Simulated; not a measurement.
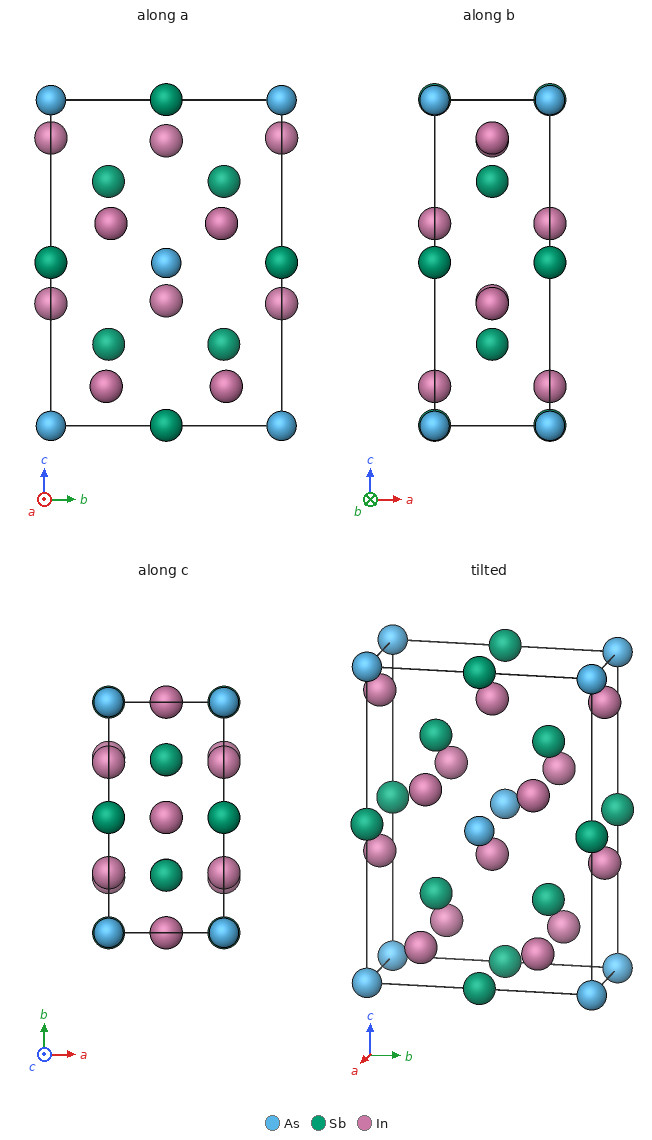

We look at a spheres-only model of the crystal along the a axis, along the b axis, along the c axis and slightly off an axis. The outline marks the conventional unit cell.

Lattice parameters: a = 4.5618 Å, b = 9.1251 Å, c = 12.8834 Å, α = 90.000°, β = 90.000°, γ = 90.000°.

Question: Write the structure as a CIF in P1 with every atom of the cell, with free fractional coordinates to two decimals.

Answer:
```cif
data_structure
_symmetry_space_group_name_H-M 'P 1'
_symmetry_Int_Tables_number 1
_cell_length_a 4.5618
_cell_length_b 9.1251
_cell_length_c 12.8834
_cell_angle_alpha 90.000
_cell_angle_beta 90.000
_cell_angle_gamma 90.000
_cell_volume 536.29
loop_
_atom_site_label
_atom_site_type_symbol
_atom_site_fract_x
_atom_site_fract_y
_atom_site_fract_z
_atom_site_occupancy
As1 As 0.00 0.50 0.50 1
Sb1 Sb 0.50 0.75 0.25 1
Sb2 Sb 0.50 0.25 0.25 1
Sb3 Sb 0.00 0.50 0.00 1
In1 In 0.50 0.50 0.38 1
In2 In 0.00 0.76 0.12 1
In3 In 0.00 0.24 0.12 1
In4 In 0.50 0.50 0.87 1
As2 As 0.00 0.00 0.00 1
Sb4 Sb 0.50 0.25 0.75 1
Sb5 Sb 0.50 0.75 0.75 1
Sb6 Sb 0.00 0.00 0.50 1
In5 In 0.50 0.00 0.88 1
In6 In 0.00 0.26 0.62 1
In7 In 0.00 0.74 0.62 1
In8 In 0.50 0.00 0.37 1
```

Provenance: a structure type filled with these elements by a generator (whether the compound takes this form wasn't checked). Earlier steps of the study, as a rule a relaxation of our own, may have changed the cell and positions, so they can lie some per cent off the listed ones. A calculation with the program used it as input.

Timing: the run behind this (8 atoms in its input) took 3.8 min of wall time on 4 threads of Arm Neoverse V2, with a peak memory of 3.5 GiB. Command: `dft run input.yaml --threads 4 --pin off --max-ram 6451MiB --backend cpu --events-out ev --progress --plain --runs-dir out`. The host was shared with other jobs. The program was a development build.
